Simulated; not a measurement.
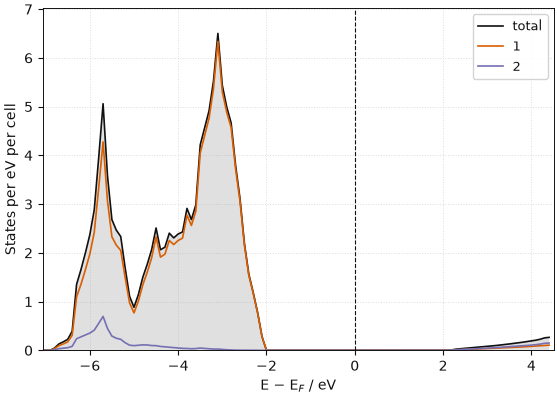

Density of states. Energies are counted from the Fermi level. The partial curves are projected on Löwdin-orthogonalised atomic shells.

System: MgO, space group P6_3/mmc, 4 atoms in the cell.

Level of theory: DFT PBE, scalar-relativistic, plane waves, PAW, no spin polarisation, 12×12×6 k mesh, 420 eV cutoff, Gaussian smearing of 0.02 eV.

Q: The numbered curves are projections. Which is which? The candidates: Mg, O.

A: 1 is O; 2 is Mg.

Q: Metal or insulator, going by the density of states?

A: There is a gap; over the k points computed it is 4.13 eV.

The structure is an invented one, so it need not be a known or stable phase.

Timing: the PBE single point behind this (4 atoms in its input) took 26 s (wall time) on one thread of Arm Neoverse V1, with a peak memory of 0.34 GiB. The host was shared with other jobs. The program was a development build.
